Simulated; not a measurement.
# Two runs on Hg

System: Hg (Im-3m, 1 atom in the cell).
Method of the first run: DFT r2SCAN, scalar-relativistic, plane waves, PAW, no spin polarisation.

The structure was made by a generator; it need not be a known phase. Text and figures count atoms from 1; the logs count them from 0 in places.

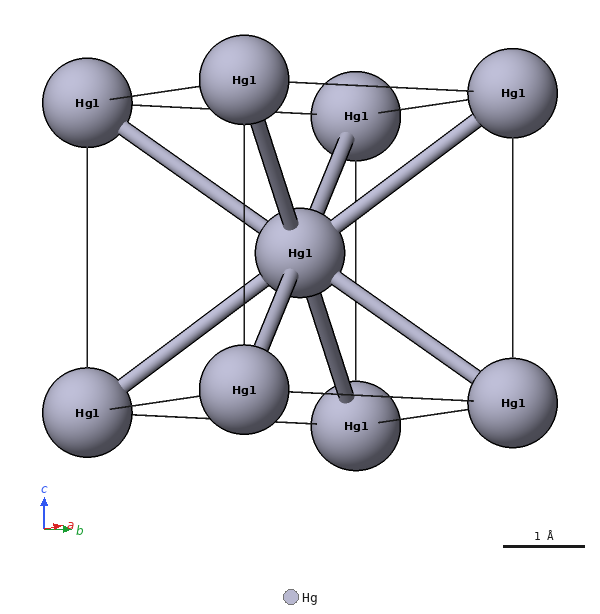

Figure 1. The structure (ball-and-stick view of the cell 2 times as large as that of the calculation, set on its symmetry axes, seen at an oblique angle; atoms are numbered from 1 in the order of the input). Near neighbours in the crystal (not all of them lie inside the picture): Hg has 8 Hg at 3.34 Å.

### Input file, the first run
```yaml
crystal:
  lattice:
    - [-1.9287681815, 1.9287681815, 1.9287681815]
    - [1.9287681815, -1.9287681815, 1.9287681815]
    - [1.9287681815, 1.9287681815, -1.9287681815]
  atoms:
    - { symbol: Hg, position: [0.0, 0.0, 0.0] }
basis:
  ecutwfc: 600
  ecutrho_ratio: 5
kpoints:
  mp_grid: { grid: [16, 16, 16] }
hamiltonian:
  xc: r2scan
scf:
  occupations: { method: gaussian, width: 0.05 }
output:
  forces: true
  stress: true
  eigenvalues: true
```

Hardware: 2 threads of an x86-64 CPU, shared host.

### Output, shortened to warnings, some set-up lines, iterations and results (the first run)
```
Basis set: ecut = 600 eV, 959 PW (Γ), exchange–correlation on 120×120×120 points (64 copies of the dense FFT grid, shifted against one another)
Symmetry: 48 space group operations
k-points: 145 of 4096
Initial density: superposition of atomic densities (neutral atoms: chi_scale 0, normalization atom), corrected by the library's trained network
[...]
SCF iter   1: F=—  HF=-13827.828052 eV  |F-HF|=—  |Δ(HF+E_count)|=         —  Δρ=8.12e-3  dr2=2.32e-2  dr2_τ=1.18e-3  ethr=1.77e-3  ⟨swp⟩=5.6  Hψ=11202  notcnv=0
SCF iter   2: F=—  HF=-13827.822987 eV  |F-HF|=—  |Δ(HF+E_count)|=   5.06e-3  Δρ=4.20e-3  dr2=6.59e-3  dr2_τ=3.40e-4  ethr=1.16e-4  ⟨swp⟩=2.0  Hψ=3765  notcnv=0  defer=5
SCF iter   3: F=—  HF=-13827.821538 eV  |F-HF|=—  |Δ(HF+E_count)|=   1.45e-3  Δρ=1.07e-3  dr2=3.09e-4  dr2_τ=1.80e-5  ethr=3.29e-5  ⟨swp⟩=2.1  Hψ=3361  notcnv=0  defer=5
SCF iter   4: F=—  HF=-13827.821627 eV  |F-HF|=—  |Δ(HF+E_count)|=   8.96e-5  Δρ=2.40e-4  dr2=1.15e-5  dr2_τ=1.12e-6  ethr=1.54e-6  ⟨swp⟩=2.6  Hψ=3150  notcnv=0  defer=5
SCF iter   5: F=—  HF=-13827.821648 eV  |F-HF|=—  |Δ(HF+E_count)|=   2.02e-5  Δρ=6.04e-5  dr2=7.80e-7  dr2_τ=8.68e-8  ethr=5.74e-8  ⟨swp⟩=2.8  Hψ=3386  notcnv=0  defer=5
SCF iter   6: F=-13827.821648 eV  HF=-13827.821648 eV  |F-HF|=9.91e-9  |Δ(HF+E_count)|=   5.02e-7  Δρ=1.13e-5  dr2=3.30e-8  dr2_τ=7.87e-9  ethr=5.00e-10  ⟨swp⟩=6.4  Hψ=9295  …
SCF 1 converged in 6 iterations: F = -13827.821648 eV  dr2 = 3.30e-8
SCF converged after 6 iterations
Free energy (F): -13827.821648 eV
Harris-Foulkes:  -13827.821648 eV  (|F-HF|=9.91e-9)
Internal energy: -13827.821212 eV  (E = F + TS)
E sigma→0 (E₀):  -13827.821430 eV
Entropy (-TS):   -0.000436 eV (-0.436 meV/atom)
Fermi energy:    11.194582 eV
--- Per-component energies (eV) ---
  E_band       = -469.995307
  E_kinetic    = 605.256980
  E_local      = -2802.394838  (includes V_loc(G=0)·N_el)
  E_nonlocal   = 74.133479
  E_hartree    = 1193.119430
  E_xc         = -208.175601
  E_vxc        = -290.046338  (∫ρ·V_xc dr)
  E_paw        = -9972.661564  (= ΣΔE_a)
  E_vpaw       = -463.549908  (= ΣTr[D̂ρ^β])
  E_aug_tail   = 0.000057  (compensation charges beyond the density's cutoff)
  E_vtau       = 20.355755  (kinetic-family band-sum trace: ∫τ·v_τ [+ j·A + Jᵃ·Aᵃ] dr)
  E_ewald      = -2716.950227
  E_core_change = -0.148928  (= ΣΔE_core)
  E_smearing   = -0.000436  (= −TS)
  E_closure    = -0.000000  (closes the sum)
  Σ components = -13827.821648   (vs F -13827.821648, Δ=0.00e0)
--- Forces (eV/Å), atoms counted from 1 ---
  atom   1  Hg     0.00000000    -0.00000000     0.00000000
  max |Σ_I F_I| component: 5.26e-31 eV/Å
--- Stress (GPa, compression-positive) ---
       -0.812741       0.000000      -0.000000
        0.000000      -0.812741      -0.000000
        0.000000       0.000000      -0.812741
  P = ⅓ Tr σ = -0.8127 GPa (-8.127 kbar)
```

The input of the second run differs as follows (lines with − go, lines with + come):
```diff
-  mp_grid: { grid: [16, 16, 16] }
+  mp_grid: { grid: [8, 8, 8] }
-  xc: r2scan
+  xc: pbe
```

What does this change do to the results?

The total energies belong to different methods, so their difference says nothing on which is more stable or more accurate. The pressure goes from −0.81 to −0.03 GPa. The functional changes from r2SCAN to PBE. The number of SCF iterations is the same. The irreducible k-points go from 145 to 29.

### Output, shortened to warnings, some set-up lines, iterations and results (the second run)
```
Basis set: ecut = 600 eV, 959 PW (Γ), exchange–correlation on 60×60×60 points (8 copies of the dense FFT grid, shifted against one another)
Symmetry: 48 space group operations
k-points: 29 of 512
Initial density: superposition of atomic densities (neutral atoms: chi_scale 0, normalization atom), corrected by the library's trained network
[...]
SCF iter   1: F=—  HF=-13813.465299 eV  |F-HF|=—  |Δ(HF+E_count)|=         —  Δρ=8.65e-4  dr2=1.77e-4  ethr=1.77e-3  ⟨swp⟩=5.5  Hψ=2149  notcnv=0
SCF iter   2: F=—  HF=-13813.465662 eV  |F-HF|=—  |Δ(HF+E_count)|=   3.63e-4  Δρ=4.23e-4  dr2=1.94e-5  ethr=8.84e-7  ⟨swp⟩=2.4  Hψ=942  notcnv=0
SCF iter   3: F=—  HF=-13813.465675 eV  |F-HF|=—  |Δ(HF+E_count)|=   1.27e-5  Δρ=1.35e-4  dr2=4.51e-6  ethr=9.70e-8  ⟨swp⟩=2.0  Hψ=665  notcnv=0
SCF iter   4: F=-13813.465676 eV  HF=-13813.465676 eV  |F-HF|=6.51e-8  |Δ(HF+E_count)|=   1.07e-6  Δρ=2.35e-5  dr2=5.79e-8  ethr=2.25e-8  ⟨swp⟩=2.0  Hψ=578  notcnv=0
SCF iter   5: F=-13813.465676 eV  HF=-13813.465676 eV  |F-HF|=1.10e-8  |Δ(HF+E_count)|=   8.66e-8  Δρ=6.20e-6  dr2=1.35e-8  ethr=2.90e-10  ⟨swp⟩=2.0  Hψ=578  notcnv=0
SCF iter   6: F=-13813.465676 eV  HF=-13813.465676 eV  |F-HF|=4.07e-10  |Δ(HF+E_count)|=   4.97e-9  Δρ=1.31e-6  dr2=5.47e-10  ethr=6.77e-11  ⟨swp⟩=2.4  Hψ=1373  notcnv=0
SCF 1 converged in 6 iterations: F = -13813.465676 eV  dr2 = 5.47e-10
SCF converged after 6 iterations
Free energy (F): -13813.465676 eV
Harris-Foulkes:  -13813.465676 eV  (|F-HF|=4.07e-10)
Internal energy: -13813.465029 eV  (E = F + TS)
E sigma→0 (E₀):  -13813.465352 eV
Entropy (-TS):   -0.000647 eV (-0.647 meV/atom)
Fermi energy:    11.226466 eV
--- Per-component energies (eV) ---
  E_band       = -448.145397
  E_kinetic    = 604.711117
  E_local      = -2796.670551  (includes V_loc(G=0)·N_el)
  E_nonlocal   = 72.614128
  E_hartree    = 1188.719717
  E_xc         = -220.346917
  E_vxc        = -262.061528  (∫ρ·V_xc dr)
  E_paw        = -9945.542353  (= ΣΔE_a)
  E_vpaw       = -444.176569  (= ΣTr[D̂ρ^β])
  E_aug_tail   = 0.000057  (compensation charges beyond the density's cutoff)
  E_ewald      = -2716.950227
  E_smearing   = -0.000647  (= −TS)
  E_closure    = 0.000000  (closes the sum)
  Σ components = -13813.465676   (vs F -13813.465676, Δ=0.00e0)
--- Forces (eV/Å), atoms counted from 1 ---
  atom   1  Hg     0.00000000    -0.00000000    -0.00000000
  max |Σ_I F_I| component: 9.45e-32 eV/Å
--- Stress (GPa, compression-positive) ---
       -0.026342       0.000000      -0.000000
       -0.000000      -0.026342      -0.000000
        0.000000       0.000000      -0.026342
  P = ⅓ Tr σ = -0.0263 GPa (-0.263 kbar)
```

### The two runs side by side

| quantity | the first run | the second run |
| --- | --- | --- |
| outcome | converged | converged |
| free energy per atom (eV) | −13827.8216 | −13813.4657 |
| energy per atom, smearing taken to zero (eV) | −13827.8214 | −13813.4654 |
| pressure (GPa) | −0.81 | −0.03 |
| largest force (eV/Å) | 0.000 | 0.000 |
| SCF iterations | 6 | 6 |
| irreducible k-points | 145 | 29 |
| plane waves at Γ | 959 | 959 |

For both runs: Spin–orbit coupling is left out, which matters for Hg.

Wall times: PBE single point, 0.44 s; r2SCAN single point, 2.3 s. They ran on 2 threads (processor not recorded). Each time covers all that its run computed. The program was a development build.
